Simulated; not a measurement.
# Al3In2Sb5: what the fields show

```cif
data_structure
_symmetry_space_group_name_H-M 'P 1'
_symmetry_Int_Tables_number 1
_cell_length_a 4.5129
_cell_length_b 4.5129
_cell_length_c 55.3928
_cell_angle_alpha 90.000
_cell_angle_beta 90.000
_cell_angle_gamma 120.000
_cell_volume 977.00
loop_
_atom_site_label
_atom_site_type_symbol
_atom_site_fract_x
_atom_site_fract_y
_atom_site_fract_z
_atom_site_occupancy
Al1 Al 0.00000 0.00000 0.00001 1
Al2 Al 0.66667 0.33333 0.33335 1
Al3 Al 0.33333 0.66667 0.66668 1
Al4 Al 0.33333 0.66667 0.26930 1
Al5 Al 0.00000 0.00000 0.60263 1
Al6 Al 0.66667 0.33333 0.93596 1
Al7 Al 0.33333 0.66667 0.06416 1
Al8 Al 0.00000 0.00000 0.39749 1
Al9 Al 0.66667 0.33333 0.73083 1
In1 In 0.00000 0.00000 0.20170 1
In2 In 0.66667 0.33333 0.53503 1
In3 In 0.33333 0.66667 0.86836 1
In4 In 0.66667 0.33333 0.13114 1
In5 In 0.33333 0.66667 0.46447 1
In6 In 0.00000 0.00000 0.79780 1
Sb1 Sb 0.66667 0.33333 0.28458 1
Sb2 Sb 0.33333 0.66667 0.61792 1
Sb3 Sb 0.00000 0.00000 0.95125 1
Sb4 Sb 0.33333 0.66667 0.22080 1
Sb5 Sb 0.00000 0.00000 0.55414 1
Sb6 Sb 0.66667 0.33333 0.88747 1
Sb7 Sb 0.00000 0.00000 0.15024 1
Sb8 Sb 0.66667 0.33333 0.48357 1
Sb9 Sb 0.33333 0.66667 0.81690 1
Sb10 Sb 0.66667 0.33333 0.07937 1
Sb11 Sb 0.33333 0.66667 0.41270 1
Sb12 Sb 0.00000 0.00000 0.74604 1
Sb13 Sb 0.33333 0.66667 0.01537 1
Sb14 Sb 0.00000 0.00000 0.34870 1
Sb15 Sb 0.66667 0.33333 0.68203 1
```

Space group R3m; a structure generated by program, which may or may not match a known phase.

All numbers below come from DFT PBEsol, scalar-relativistic, plane waves, PAW.

Core electrons are frozen (PAW), and the valence fields are smoothed inside the atomic spheres.

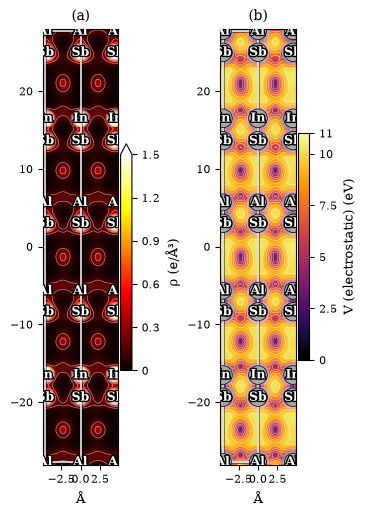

Figure 1. (a) valence pseudo-density; (b) electrostatic potential energy of an electron on the (100) plane of the conventional cell. Grey discs cover the atomic cores in the potential map.

> What do the fields say about this system?

- The section cuts through Al, In and Sb sites.
- Al–Sb (2.70 Å): ρ at the midpoint is about 0.39 e/Å³.
- In–Sb (2.85 Å): ρ at the midpoint is about 0.34 e/Å³.
- Between the atoms the lowest density in this plane is 0.009 e/Å³.
- Outside the cores the potential energy rises away from the atoms and is highest about 2.8 Å from the nearest atoms; its zero is arbitrary.

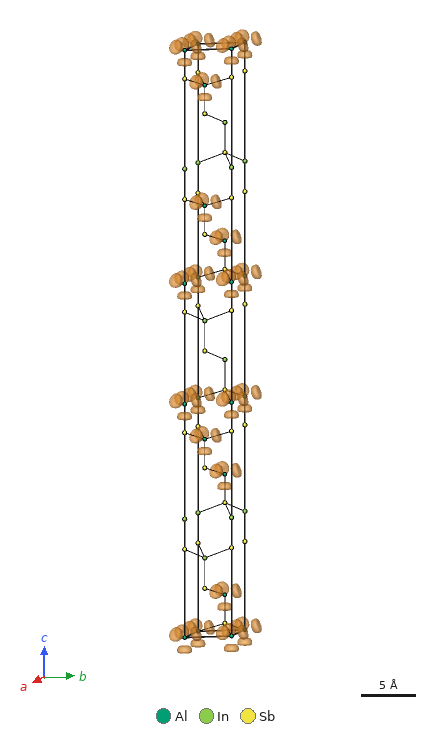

Figure 2. Isosurface of the ELF at 0.75 (orange), seen slightly off an axis. Core shells and regions of very low density are left out. Sticks mark near contacts.

> What do the ELF domains correspond to?

The ELF exceeds this value in 36 regions between bonded Al–Sb atoms (shared pairs), counted in one cell of 30 atoms. Regions shared between cells count once. Profiles from the grid: Al–Sb (2.69 Å): the ELF is about 0.85 at the midpoint. In–Sb (2.81 Å): the ELF peaks at about 0.65 between the atoms.

> Which way does charge flow, and how much by Bader's partition?

Electrons move from Al towards Sb. Bader charges: Al +1.55, In +0.43 and Sb −1.54 to −0.43 e.

Time and hardware: the PBEsol single point behind this (10 atoms in its input) took 12 min (wall time) on 4 threads of Arm Neoverse V1, with a peak memory of 5.4 GiB. The command was `dft run input.yaml --threads 4 --pin off --max-ram 8192MiB --backend cpu --events-out ev --progress --plain --runs-dir out`. The host was shared, so the time is rough. The program was a development build.
